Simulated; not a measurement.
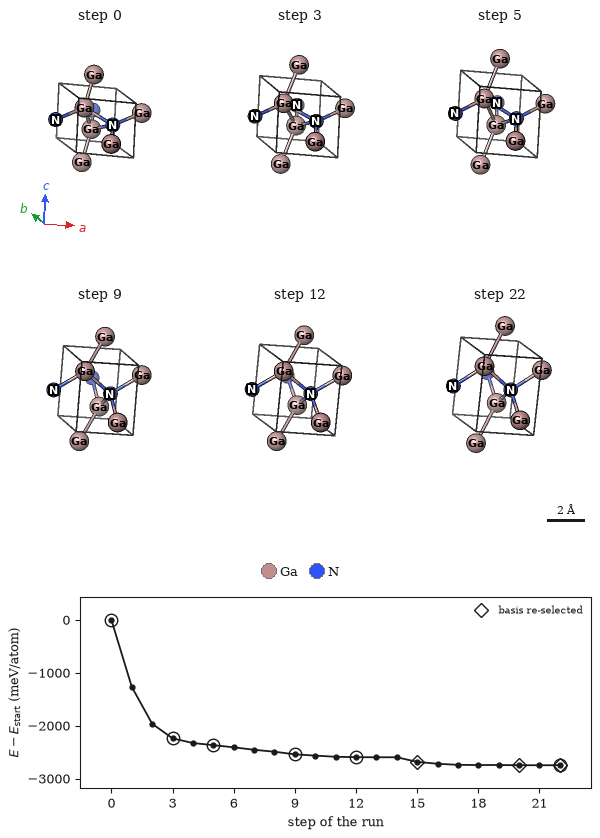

Frames of a relaxation of a crystal of Ga2N (a generated structure, set up in C2) (coarse preliminary run), marked on the history of the run. The picture is a ball-and-stick view of the cell of the calculation, seen slightly off an axis.

The calculation used DFT PBE, scalar-relativistic, plane waves, PAW.

Input
```yaml
crystal:
  lattice:
    - [2.12237824, -2.4241882, 0.0]
    - [2.12237824, 2.4241882, 0.0]
    - [-0.64653841, 0.0, 3.15644831]
  atoms:
    - { symbol: Ga, position: [0.5, 0.71567093, 0.28432907] }
    - { symbol: Ga, position: [0.28432907, 0.5, 0.71567093] }
    - { symbol: "N", position: [0.71567093, 0.28432907, 0.5] }
basis:
  ecutwfc: 420
kpoints:
  mp_grid: { grid: [6, 6, 6] }
hamiltonian:
  xc: pbe
scf:
  occupations: { method: gaussian, width: 0.1 }
  lower_state_search: "off"
output:
  forces: true
  stress: true
  eigenvalues: true
relax:
  adjacent_minimum: "off"
  f_tol: 0.04
  max_steps: 70
  cell: { stress_tol: 0.4 }
```

Command:
```bash
dft run input.yaml --threads 1 --pin off --max-ram 2560MiB --backend cpu --events-out ev --progress --plain --runs-dir out
```

Question: What happens along the run?

Answer: After 19 accepted moves (22 points after the start) the energy has fallen by 2745 meV per atom. Largest force component: 14 eV/Å at the start, 0.003 eV/Å at the end. The pressure goes from 124.62 to 0.01 GPa. At 3 points the geometry stayed and the basis and grid were re-selected for the new cell (energy shift of 87.1 meV per atom at most each time). The largest moves relative to the cell, 0.62 Å, are those of Ga1 and Ga2. Ga1 goes along [3 2 −1]. Largest moves by element: Ga 0.62 Å, N 0.25 Å. The drawn cell changes as follows: a = b 3.222 → 3.166 Å (−1.7 %), c 3.222 → 4.389 Å (+36.2 %), α 97.6° → 90.0°, β 97.6° → 90.0°, γ 97.6° → 107.3°; the volume changes by +29.3 %. Some distances before and after: Ga1–Ga2 4.110 → 2.680 Å, Ga1–Ga2 (another image) 1.811 → 3.109 Å, Ga1–Ga2 (another image) 1.877 → 2.677 Å, Ga1–N3 1.811 → 2.011 Å. Near contacts open: Ga1–Ga2 (1.81 → 3.11 Å). Among the angles between lasting bonds that change: Ga1–N3–Ga2 60.0° → 101.3°, Ga1–N3–Ga2 125.7° → 101.3°, Ga1–N3–Ga2 105.3° → 124.3°. The space group (tolerance 0.01 Å) goes from C2 (No. 5) to C222 (No. 21). The run took 2.4 min on 1 thread of Arm Neoverse V1, on a shared host, peak memory 0.37 GiB. Energy changes below include the shifts from bases selected anew. From step 0 to 3: Ga atoms move most (0.26 Å), volume +30.4 %, energy −2238 meV per atom. From step 3 to 5: Ga atoms move most (0.05 Å), volume +7.9 %, energy −128 meV per atom. From step 5 to 9: Ga atoms move most (0.43 Å), volume −10.3 %, energy −174 meV per atom. From step 9 to 12: Ga atoms move most (0.08 Å), volume −1.2 %, energy −53.8 meV per atom. From step 12 to 22: Ga atoms move most (0.03 Å), volume +3.7 %, energy −152 meV per atom.

| step | E − E(0), meV/atom | largest force component, eV/Å | pressure, GPa | volume, Å³/atom | note |
| --- | --- | --- | --- | --- | --- |
| 0 | 0.00 | 13.5830 | 124.62 | 10.827 |  |
| 1 | -1265.34 | 6.8953 | 72.94 | 11.770 |  |
| 2 | -1962.00 | 2.6925 | 37.20 | 12.924 |  |
| 3 | -2237.51 | 0.6868 | 16.29 | 14.120 |  |
| 4 | -2325.68 | 0.5449 | 5.02 | 15.145 |  |
| 5 | -2365.57 | 0.5667 | 1.88 | 15.235 |  |
| 6 | -2406.87 | 0.6069 | -0.74 | 14.995 |  |
| 7 | -2453.47 | 0.8119 | -3.61 | 14.454 |  |
| 8 | -2490.03 | 1.0280 | -4.20 | 13.915 |  |
| 9 | -2539.44 | 0.4328 | -0.10 | 13.668 |  |
| 10 | -2563.32 | 0.1625 | 1.24 | 13.456 |  |
| 11 | -2585.52 | 0.3848 | 1.47 | 13.363 |  |
| 12 | -2593.22 | 0.0571 | -1.65 | 13.502 |  |
| 13 | -2594.68 | 0.0085 | -0.18 | 13.421 |  |
| 14 | -2594.81 | 0.0250 | -0.12 | 13.394 |  |
| 15 | -2681.96 | 0.0384 | 6.53 | 13.394 | same geometry, new basis |
| 16 | -2717.21 | 0.1528 | 5.28 | 13.425 |  |
| 17 | -2737.92 | 0.0444 | 2.68 | 13.699 |  |
| 18 | -2741.23 | 0.0429 | 0.48 | 13.924 |  |
| 19 | -2741.31 | 0.0130 | 0.02 | 13.986 |  |
| 20 | -2745.04 | 0.0137 | 0.23 | 13.986 | same geometry, new basis |
| 21 | -2745.20 | 0.0030 | 0.01 | 14.001 |  |
| 22 | -2745.22 | 0.0030 | 0.01 | 14.001 | same geometry, new basis |
